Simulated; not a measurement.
**HfO2: geometry relaxation (part 3 of 3)**

The same run, continued: HfO2 (disordered cell, 18 atoms in the cell); DFT PBE, scalar-relativistic, plane waves, PAW, no spin polarisation; cutoff 420 eV, 2×1×2 k-mesh, Gaussian smearing of 0.1 eV. It belongs to a series of runs on one base structure; here: the last frame of the dynamics.

Geometry of the input (Å; fractional positions):
```
5.9134  0.0937  -0.0263
0.0937  6.1692  -0.0294
-0.0263  -0.0294  5.6661
Hf 0.2734  0.2386  0.8791
Hf 0.7806  0.0311  0.8271
Hf 0.6538  0.6049  0.0804
Hf 0.4380  0.0390  0.3803
Hf 0.9215  0.2135  0.3130
Hf 0.1453  0.6606  0.5802
O  0.1749  0.0326  0.1292
O  0.0365  0.9856  0.5798
O  0.6887  0.2297  0.5617
O  0.8208  0.6941  0.8092
O  0.4465  0.9734  0.7537
O  0.2204  0.3266  0.4988
O  0.8901  0.5432  0.3300
O  0.7300  0.9468  0.1859
O  0.9308  0.3113  0.9549
O  0.3904  0.7200  0.3397
O  0.3400  0.5674  0.8734
O  0.5235  0.2891  0.1171
```

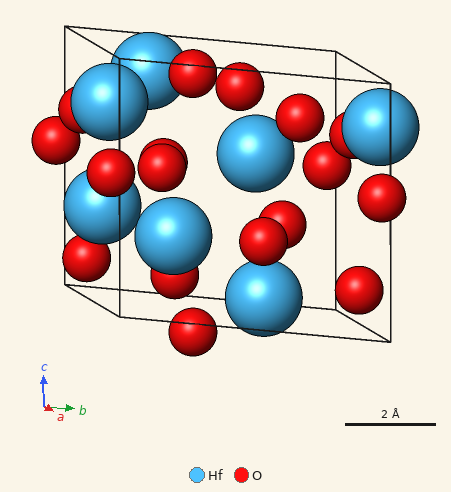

*The geometry at step 5 of the log (spheres-only view of the cell of the calculation, seen slightly off an axis).*

### The program's output, continued
```
  k-point 1: bands = ["-47.4834", "-47.4827", "-47.3244", "-47.3174", "-47.1597", "-47.1432", "-16.4347", "-16.4085", "-16.3671", "-16.3079", "-16.2786", "-16.2575", "-16.2111", "-16.1737", "-16.1449", "-16.1155", "-16.0354", "-16.0209", "-15.9788", "-15.9202", "-15.8801", "-15.8581", "-15.8176", "-15.7806", "-4.5879", "-3.9536", "-3.7283", "-3.6502", "-3.3635", "-3.2095", "-3.1087", "-2.9647", "-2.8971", "-2.8000", "-2.6197", "-2.5255", "2.5902", "2.5934", "2.5994", "2.6010", "2.6243", "2.6260", "2.6322", "2.6339", "2.6460", "2.6505", "2.6560", "2.6614", "2.6755", "2.6787", "2.7748", "2.7756", "2.7829", "2.7855", "2.8066", "2.8122", "2.8152", "2.8186", "2.8346", "2.8369", "2.8456", "2.8476", "2.8551", "2.8599", "2.9572", "2.9595", "2.9672", "2.9719", "2.9809", "2.9857", "2.9917", "2.9958", "3.0026", "3.0036", "3.0266", "3.0343", "3.0557", "3.0658", "8.0567", "8.1912", "8.5464", "8.6858", "8.7926", "9.0222", "9.1484", "9.2690", "9.3706", "9.5556", "9.7126", "9.8239", "10.0247", "10.1978", "10.2682", "10.3746", "10.6137", "10.7273", "10.7587", "11.0129", "11.0881", "11.2766", "11.3502", "11.4589", "11.6694", "11.7225", "11.8053", "12.0251", "12.1763", "12.2426", "12.4385", "12.4844", "12.6360", "12.7216", "12.8237", "12.9574", "17.5199", "17.6374", "17.8801", "18.0811", "18.3241", "18.4402", "18.8243", "18.9396", "19.1143", "19.2849", "19.4444", "19.5455", "19.6741", "19.9271", "20.0477", "20.1369", "20.3343", "20.4984", "20.6321", "20.8640", "20.9920", "21.2310", "21.4732"]
--- Relaxed structure (7 steps of the walk, 7 accepted, 2 SCFs on fresh bases) ---
  F+E_penalty+E_count = -101167.34652747 eV   max|allowed force component| = 2.476e-2 eV/Å   (the final SCF, on the basis selected at the relaxed cell)
  cell:  # Å, volume = 217.5858 Å³
    - [5.987278077780389, 0.004711934138967524, -0.0029361141507285235]
    - [-0.0007967143165799152, 6.234776413448917, -0.4059933141001617]
    - [0.0025021947361695968, -0.37473058025488987, 5.8532134290143]
  atoms:
    - { symbol: Hf, position: [0.2629601575295596, 0.25923501900164675, 0.8857705956682844] }
    - { symbol: Hf, position: [0.7630030552963837, 0.008347974364834934, 0.8025703559014619] }
    - { symbol: Hf, position: [0.6782802047894195, 0.5960600386469307, 0.0906237676064387] }
    - { symbol: Hf, position: [0.4218917272035375, 0.05347886965943138, 0.36307022208596956] }
    - { symbol: Hf, position: [0.921798372330663, 0.21400926574551013, 0.3251950602922554] }
    - { symbol: Hf, position: [0.17828890541175843, 0.6713557741708984, 0.5972576404574504] }
    - { symbol: O, position: [0.17375396211774508, 0.04681275991411686, 0.1295175448438551] }
    - { symbol: O, position: [0.013164249159196232, 0.9647994796989382, 0.5562653655981737] }
    - { symbol: O, position: [0.6736860894274516, 0.2206916286810501, 0.5586821081445912] }
    - { symbol: O, position: [0.8654906136361072, 0.6937856106862136, 0.8205106715892532] }
    - { symbol: O, position: [0.4183927773559258, 0.9815075114979691, 0.7292722229886863] }
    - { symbol: O, position: [0.20359710342309117, 0.32375029136366096, 0.5317342267483562] }
    - { symbol: O, position: [0.9152169460586177, 0.5481740310825998, 0.3352360179487782] }
    - { symbol: O, position: [0.7037063557861681, 0.9436460331085816, 0.1565077480975824] }
    - { symbol: O, position: [0.9181966123175169, 0.28613870851967177, 0.959009677539909] }
    - { symbol: O, position: [0.41528229156927665, 0.7192725964924054, 0.3528725331769663] }
    - { symbol: O, position: [0.36547483454461205, 0.5736763739887999, 0.8675414142535198] }
    - { symbol: O, position: [0.5131015518429692, 0.3026782177767423, 0.13194358475846682] }
```

### Trajectory as extended XYZ (Å, eV, eV/Å), 9 frames, from step=1 to step=9
```
18
Lattice="5.9134 0.0937 -0.0263 0.0937 6.1692 -0.0294 -0.0263 -0.0294 5.6661" Properties=species:S:1:pos:R:3:forces:R:3 step=1 energy=-101165.61984 pressure_GPa=12.16
Hf    1.6157    1.4718    4.9669   -0.3937   1.1517  -0.8572
Hf    4.5971    0.2404    4.6647    0.2161  -0.0815  -0.3624
Hf    3.9204    3.7905    0.4206   -1.4371  -0.2770   0.8694
Hf    2.5839    0.2703    2.1423   -0.8307   1.6502  -0.4900
Hf    5.4610    1.3940    1.7427    1.5974   0.4585   0.7211
Hf    0.9056    4.0721    3.2642    0.0916  -1.3955   0.1593
O     1.0341    0.2136    0.7268    0.3534  -0.1544   0.6381
O     0.2930    6.0667    3.2554    0.2055  -0.7288   0.2967
O     4.0794    1.4652    3.1575   -1.3037   0.0537  -0.0380
O     4.8974    4.3352    4.5430    1.2346   0.9436  -1.1001
O     2.7119    6.0249    4.2301    0.2332  -0.4082  -0.6655
O     1.3209    2.0209    2.8111    0.1637  -0.3792   0.5083
O     5.3059    3.4249    1.8307    0.3361   1.0364   0.4470
O     4.4003    5.9041    1.0065   -0.4557  -0.9951  -0.0318
O     5.5082    1.9795    5.3771    0.0019  -0.3219  -0.2462
O     2.3670    4.4686    1.8936    0.2735  -0.5021   0.8576
O     2.0409    3.5065    4.9230   -0.9269   0.3399  -1.2883
O     3.1199    1.8291    0.6411    0.6409  -0.3902   0.5819
18
Lattice="6.0257 0.0627 -0.0207 0.0597 6.3339 -0.2045 -0.0185 -0.1907 5.7201" Properties=species:S:1:pos:R:3:forces:R:3 step=2 energy=-101166.78030 pressure_GPa=-0.11
Hf    1.6481    1.3888    4.9702   -0.1246   0.2618  -0.2346
Hf    4.6804    0.0851    4.6719   -0.1130  -0.7104   0.0080
Hf    3.9416    3.8466    0.3229   -0.1208   0.1824   0.4958
Hf    2.6042    0.2610    2.1147   -0.0356   0.0114  -0.1562
Hf    5.6027    1.3569    1.7843    0.1089   0.0291  -0.0773
Hf    0.9004    4.0274    3.1776    0.0667   0.4673   0.0390
O     1.0800    0.2515    0.7124    0.2167  -0.0354   0.5646
O     0.2671    6.0631    3.1043   -0.2095   0.0913   0.1193
O     4.1265    1.3570    3.1641   -0.0852   0.2545  -0.4214
O     5.0051    4.3329    4.4954    0.5421   0.0530  -0.2228
O     2.7401    6.0896    4.0257   -0.1459   0.2624  -0.1041
O     1.3492    1.9585    2.8408   -0.4384  -0.2792  -0.1355
O     5.3692    3.4473    1.7557    0.5736   0.0360   0.5550
O     4.4219    6.0052    0.8254   -0.4182  -0.3530   0.0164
O     5.6249    1.7940    5.4215    0.0978  -0.3663  -0.2261
O     2.4183    4.5428    1.8732    0.0826  -0.3683  -0.1734
O     2.0310    3.4477    4.8050    0.0931  -0.0328   0.1448
O     3.1955    1.8327    0.6100   -0.0908   0.4971  -0.1921
18
Lattice="5.9682 0.0105 -0.0170 0.0044 6.2859 -0.3622 -0.0117 -0.3346 5.8333" Properties=species:S:1:pos:R:3:forces:R:3 step=3 energy=-101167.12542 pressure_GPa=-0.29
Hf    1.5560    1.3055    5.0440    0.1860   0.2467   0.1284
Hf    4.5429   -0.1776    4.6915    0.1688  -0.2342  -0.0872
Hf    4.0107    3.7563    0.3082    0.0042  -0.4025  -0.0180
Hf    2.5642    0.1943    2.1000   -0.2639   0.1754  -0.1298
Hf    5.5463    1.2702    1.7983   -0.3005  -0.1868   0.1119
Hf    1.0194    3.9923    3.2176    0.0070   0.3672   0.0253
O     1.0680    0.2407    0.7556   -0.1591   0.0261  -0.1833
O     0.0665    5.8767    2.9481    0.1119   0.1213  -0.1292
O     4.0478    1.2244    3.1463   -0.1235  -0.0552   0.1703
O     5.1156    4.0933    4.5340   -0.0817   0.1856  -0.0164
O     2.5106    5.9242    3.8562    0.0884   0.1024   0.2420
O     1.2240    1.8508    2.9602    0.1545  -0.0845   0.0313
O     5.4539    3.3545    1.7534   -0.0934  -0.0104  -0.1116
O     4.2050    5.8816    0.5758    0.1883   0.1772   0.0169
O     5.4850    1.4945    5.5124    0.0859  -0.0645  -0.2333
O     2.4599    4.3958    1.7863    0.0208   0.0232   0.0308
O     2.1215    3.3194    4.8330    0.0034  -0.1688   0.0507
O     3.0656    1.8731    0.6028    0.0034  -0.2181   0.1013
18
Lattice="6.0127 0.0117 -0.0076 0.0072 6.2290 -0.3733 -0.0028 -0.3449 5.8091" Properties=species:S:1:pos:R:3:forces:R:3 step=4 energy=-101167.19284 pressure_GPa=-0.09
Hf    1.5721    1.3020    5.0300   -0.0948  -0.1191  -0.0467
Hf    4.5815   -0.2067    4.6715   -0.0716   0.1172   0.0638
Hf    4.0767    3.6767    0.2935    0.0159   0.0447   0.1356
Hf    2.5584    0.2119    2.0660   -0.0015  -0.0877   0.0931
Hf    5.5641    1.2338    1.8230   -0.0134   0.0949  -0.1072
Hf    1.0756    3.9901    3.2144   -0.0108  -0.0363  -0.1250
O     1.0410    0.2437    0.7330    0.0266  -0.0732  -0.0072
O     0.0959    5.8521    2.9099    0.0410  -0.1069  -0.0137
O     4.0511    1.1910    3.1554   -0.0069   0.0893   0.0343
O     5.1693    4.0479    4.4908    0.0505  -0.0305   0.0097
O     2.5293    5.8555    3.8571   -0.0077   0.0019  -0.0002
O     1.2509    1.8425    2.9406    0.0022   0.0611   0.0446
O     5.4903    3.3197    1.7492    0.0166   0.0006  -0.0003
O     4.2646    5.8254    0.5781   -0.0142  -0.0809  -0.0587
O     5.5198    1.4790    5.4713    0.0053  -0.0210  -0.0134
O     2.4907    4.3548    1.7655   -0.0196  -0.0040   0.0127
O     2.1681    3.2765    4.8287    0.0091   0.0418  -0.0200
O     3.0868    1.8141    0.6185    0.0730   0.1080  -0.0014
18
Lattice="5.9856 0.0138 -0.0082 0.0089 6.2375 -0.3666 -0.0032 -0.3386 5.8305" Properties=species:S:1:pos:R:3:forces:R:3 step=5 energy=-101167.19971 pressure_GPa=-0.01
Hf    1.5789    1.3100    5.0650    0.0144   0.0540  -0.0457
Hf    4.5720   -0.1960    4.6768    0.0047  -0.0523   0.0231
Hf    4.0481    3.7071    0.3108   -0.0199  -0.0361  -0.0589
Hf    2.5369    0.2154    2.1004   -0.0247   0.0173   0.0060
Hf    5.5259    1.2379    1.8062   -0.0115  -0.0360   0.0050
Hf    1.0540    3.9760    3.2183   -0.0066   0.0428   0.0585
O     1.0493    0.2426    0.7397   -0.0161   0.0110   0.0001
O     0.0891    5.8330    2.8896   -0.0162   0.0005   0.0230
O     4.0394    1.2082    3.1697   -0.0036  -0.0113  -0.0059
O     5.1619    4.0631    4.5232   -0.0044   0.0124  -0.0071
O     2.5226    5.8796    3.8872    0.0277   0.0149   0.0211
O     1.2292    1.8370    2.9676   -0.0200   0.0038  -0.0043
O     5.4715    3.3226    1.7445    0.0413  -0.0001   0.0310
O     4.2310    5.8426    0.5747   -0.0082   0.0046   0.0113
O     5.5032    1.4771    5.4831    0.0213  -0.0074  -0.0252
O     2.4814    4.3682    1.7920    0.0472  -0.0042  -0.0287
O     2.1653    3.2881    4.8430   -0.0002  -0.0152   0.0010
O     3.0814    1.8453    0.6530   -0.0251   0.0012  -0.0045
18
Lattice="5.9880 0.0145 -0.0066 0.0095 6.2378 -0.3693 -0.0017 -0.3411 5.8248" Properties=species:S:1:pos:R:3:forces:R:3 step=6 energy=-101167.20151 pressure_GPa=0.00
Hf    1.5780    1.3111    5.0557   -0.0019   0.0036  -0.0034
Hf    4.5725   -0.2009    4.6762   -0.0037  -0.0012   0.0071
Hf    4.0523    3.7013    0.3062    0.0024  -0.0045   0.0122
Hf    2.5370    0.2146    2.0953   -0.0001  -0.0027   0.0067
Hf    5.5283    1.2377    1.8087   -0.0001   0.0062  -0.0052
Hf    1.0592    3.9808    3.2177    0.0018   0.0022  -0.0105
O     1.0459    0.2435    0.7377   -0.0003  -0.0028  -0.0012
O     0.0921    5.8357    2.8891   -0.0011  -0.0033  -0.0041
O     4.0386    1.2046    3.1674   -0.0021   0.0034   0.0042
O     5.1680    4.0607    4.5158    0.0038   0.0021  -0.0001
O     2.5248    5.8778    3.8821   -0.0012   0.0019   0.0034
O     1.2290    1.8388    2.9648    0.0039  -0.0005   0.0029
O     5.4795    3.3227    1.7441   -0.0050   0.0003  -0.0041
O     4.2334    5.8411    0.5724    0.0026   0.0010  -0.0062
O     5.5047    1.4764    5.4771   -0.0011  -0.0041  -0.0049
O     2.4891    4.3674    1.7865   -0.0035  -0.0002   0.0036
O     2.1719    3.2867    4.8371    0.0018  -0.0018   0.0013
O     3.0793    1.8435    0.6501    0.0041   0.0003  -0.0017
18
Lattice="5.9880 0.0145 -0.0066 0.0095 6.2378 -0.3693 -0.0017 -0.3411 5.8248" Properties=species:S:1:pos:R:3:forces:R:3 step=7 energy=-101167.33730 pressure_GPa=0.86
Hf    1.5780    1.3111    5.0557   -0.0005   0.0055  -0.0077
Hf    4.5725   -0.2009    4.6762   -0.0011  -0.0038   0.0144
Hf    4.0523    3.7013    0.3062   -0.0045  -0.0045   0.0103
Hf    2.5370    0.2146    2.0953    0.0034  -0.0003   0.0096
Hf    5.5283    1.2377    1.8087    0.0017   0.0041  -0.0081
Hf    1.0592    3.9808    3.2177   -0.0029   0.0016  -0.0114
O     1.0459    0.2435    0.7377   -0.0027  -0.0115   0.0037
O     0.0921    5.8357    2.8891   -0.0022  -0.0001  -0.0054
O     4.0386    1.2046    3.1674   -0.0067   0.0125  -0.0028
O     5.1680    4.0607    4.5158    0.0091  -0.0014  -0.0045
O     2.5248    5.8778    3.8821   -0.0052   0.0011   0.0027
O     1.2290    1.8388    2.9648    0.0044  -0.0026   0.0029
O     5.4795    3.3227    1.7441   -0.0009   0.0008  -0.0003
O     4.2334    5.8411    0.5724    0.0022   0.0014  -0.0057
O     5.5047    1.4764    5.4771   -0.0053  -0.0009  -0.0064
O     2.4891    4.3674    1.7865   -0.0011  -0.0005   0.0000
O     2.1719    3.2867    4.8371    0.0083   0.0005   0.0070
O     3.0793    1.8435    0.6501    0.0040  -0.0021   0.0017
18
Lattice="5.9873 0.0047 -0.0029 -0.0008 6.2348 -0.4060 0.0025 -0.3747 5.8532" Properties=species:S:1:pos:R:3:forces:R:3 step=8 energy=-101167.34353 pressure_GPa=-0.05
Hf    1.5764    1.2856    5.0786   -0.0180  -0.0108  -0.0022
Hf    4.5703   -0.2451    4.6920   -0.0154   0.0138  -0.0004
Hf    4.0608    3.6855    0.2865   -0.0120  -0.0172   0.0228
Hf    2.5268    0.1994    2.1022    0.0119   0.0005   0.0107
Hf    5.5197    1.2168    1.8138    0.0109  -0.0022  -0.0095
Hf    1.0684    3.9628    3.2228   -0.0089   0.0152  -0.0216
O     1.0406    0.2442    0.7386   -0.0122   0.0072   0.0090
O     0.0794    5.8069    2.8642    0.0040  -0.0002  -0.0130
O     4.0348    1.1698    3.1785   -0.0143  -0.0046  -0.0077
O     5.1834    4.0222    4.5184    0.0163  -0.0207  -0.0021
O     2.5061    5.8482    3.8689   -0.0043  -0.0036  -0.0238
O     1.2201    1.8202    2.9803    0.0100  -0.0127  -0.0008
O     5.4801    3.2964    1.7370    0.0024   0.0251  -0.0029
O     4.2129    5.8281    0.5309    0.0107   0.0109   0.0009
O     5.4997    1.4290    5.4944   -0.0037  -0.0004   0.0210
O     2.4867    4.3542    1.7722    0.0013  -0.0221   0.0049
O     2.1899    3.2534    4.8439    0.0149   0.0217   0.0005
O     3.0722    1.8401    0.6479    0.0059   0.0000   0.0141
18
Lattice="5.9873 0.0047 -0.0029 -0.0008 6.2348 -0.4060 0.0025 -0.3747 5.8532" Properties=species:S:1:pos:R:3:forces:R:3 step=9 energy=-101167.34653 pressure_GPa=-0.04
Hf    1.5764    1.2856    5.0786   -0.0184  -0.0102  -0.0028
Hf    4.5703   -0.2451    4.6920   -0.0158   0.0133   0.0001
Hf    4.0608    3.6855    0.2865   -0.0118  -0.0172   0.0225
Hf    2.5268    0.1994    2.1022    0.0123   0.0007   0.0110
Hf    5.5197    1.2168    1.8138    0.0114  -0.0025  -0.0093
Hf    1.0684    3.9628    3.2228   -0.0087   0.0152  -0.0212
O     1.0406    0.2442    0.7386   -0.0125   0.0070   0.0092
O     0.0794    5.8069    2.8642    0.0039   0.0002  -0.0134
O     4.0348    1.1698    3.1785   -0.0143  -0.0047  -0.0080
O     5.1834    4.0222    4.5184    0.0165  -0.0205  -0.0026
O     2.5061    5.8482    3.8689   -0.0044  -0.0038  -0.0243
O     1.2201    1.8202    2.9803    0.0099  -0.0124  -0.0003
O     5.4801    3.2964    1.7370    0.0025   0.0248  -0.0028
O     4.2129    5.8281    0.5309    0.0106   0.0108   0.0002
O     5.4997    1.4290    5.4944   -0.0041  -0.0002   0.0214
O     2.4867    4.3542    1.7722    0.0015  -0.0220   0.0050
O     2.1899    3.2534    4.8439    0.0153   0.0213   0.0011
O     3.0722    1.8401    0.6479    0.0061   0.0001   0.0141
```

### Key numbers

```tsv
quantity	value
outcome	converged
electrons treated	228
free energy	−101167.3465 eV
Fermi energy	15.238 eV
gap on the k-point mesh	4.56 eV
pressure	−0.04 GPa
final volume	217.59 Å³
largest force (length of the vector) at the end	0.031 eV/Å
hardware	2 threads of Intel Xeon @ 2.70GHz, 189 GiB of memory available, shared host
wall time	57 s (CPU time 1.7 min)
peak memory	0.62 GiB
```

### Remarks

The k-point mesh is coarse (a preliminary or cheap run), so energies and forces are approximate. The mesh needn't hold the band edges, so the true gap of this method can differ. Spin–orbit coupling is left out, which matters for Hf.
